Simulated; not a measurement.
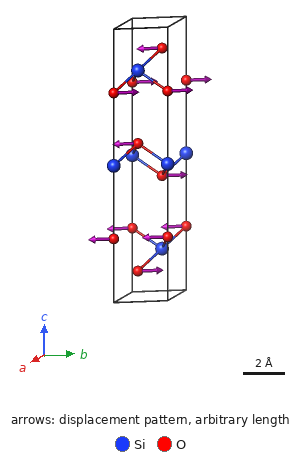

The lowest optical mode of a crystal of SiO$_{2}$ (a generated structure), space group R-3m (No. 166), at the zone centre. Displacements are drawn as purple arrows; their common scale and sign are arbitrary. The picture is a ball-and-stick view of the conventional cell (3 times the calculation's cell), seen slightly off an axis. Lengths and directions refer to the drawn axes.

The calculation used DFT PBE+D3(BJ), scalar-relativistic, plane waves, PAW. Set-up: plane-wave cutoff 420 eV; k-point mesh 12 × 12 × 12; occupations fixed; no spin polarisation.

Frequencies are those without the non-analytic (LO–TO) term.

Is this crystal at a minimum with respect to the drawn distortion?

Yes: this softest mode has a real frequency, and so have all others here. That speaks for this wave vector alone: the rest of the zone isn't judged here. This is the E_g mode (doubly degenerate; one member of the set is drawn) at 16.1 THz, the lowest optical level, Raman-active by symmetry. The Si atoms stay at rest; atoms of one kind move against one another, with no net shift of their sublattice.

Run time: the PBE+D3(BJ) phonon run behind this took 16 min of wall time on one thread of AMD EPYC 7R43 (Zen 3), with a peak memory of 1.6 GiB. Launch command: `dft run input.yaml --threads 1 --pin off --max-ram 2560MiB --backend cpu --events-out ev --progress --plain --runs-dir out`. The host was shared, so the time is rough. The program was a development build.
